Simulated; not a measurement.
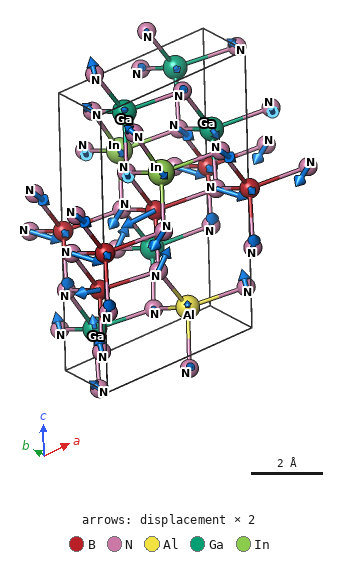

A relaxation of solid AlInGa$_{5}$B$_{3}$N$_{10}$ (a generated structure, set up in P1) (coarse preliminary run). The starting structure is drawn; blue arrows show the displacements (the part carried along by the change of the cell is left out), 2 times their true length.

Style: ball-and-stick. Shown: the cell of the calculation (origin shifted), slightly off an axis.

Case: elements placed on the zinc blende lattice with like neighbours.

These are results of DFT PBE, scalar-relativistic, plane waves, PAW, not measurements. Set-up: plane-wave cutoff 420 eV; k-point mesh 3 × 3 × 2; occupations gaussian; smearing width 0.1 eV; mesh shifted by (0, 0, 0.5); no spin polarisation; cell and atoms relaxed; force threshold 0.04 eV/Å; at most 50 steps.

**What happened in the run?**

The atom that moves furthest relative to the cell is a B atom (0.56 Å roughly along [−3 1 0]). By element the largest moves are B 0.56 Å, N 0.51 Å, Ga 0.22 Å, In 0.15 Å, Al 0.11 Å. The volume changes by +9.9 %, with a 5.190 → 5.570 Å (+7.3 %), b 5.190 → 5.146 Å (−0.8 %), c 7.928 → 8.078 Å (+1.9 %), α 83.7° → 84.1°, β 70.9° → 70.3°, γ 70.5° → 73.6°. Near-neighbour distances that change, for instance: B–N 1.878 → 2.998 Å, B–N 1.795 → 2.676 Å, B–N 1.852 → 1.431 Å, In–N 1.791 → 2.157 Å. Bonds break, among them: B–N (1.80 → 2.68 Å), B–N (1.88 → 3.00 Å). Bond angles that change, for instance: Ga–N–In 110.8° → 85.5°, B–N–B 110.7° → 135.5°, B–N–Ga 107.9° → 132.1°. The space group stays P1 (No. 1). After 13 accepted moves (16 points after the start) the energy has fallen by 558 meV per atom. Largest force component: 10 eV/Å at the start, 0.025 eV/Å at the end. Pressure: 31.21 GPa at the start and −0.04 GPa at the end. The line search rejected the trial step at point 9 of the run, counted from 0. The SCF was repeated twice at an unchanged geometry on a basis and grid sized afresh for the cell, which shifted the energy by 7.0 meV per atom at most.

The PBE cell relaxation behind this (20 atoms in its input) took 2 min of wall time on 4 threads of Arm Neoverse V2, with a peak memory of 0.76 GiB. Command: `dft run input.yaml --threads 4 --pin off --max-ram 9216MiB --backend cpu --events-out ev --progress --plain --runs-dir out`. The host was shared, and the program was a development build.
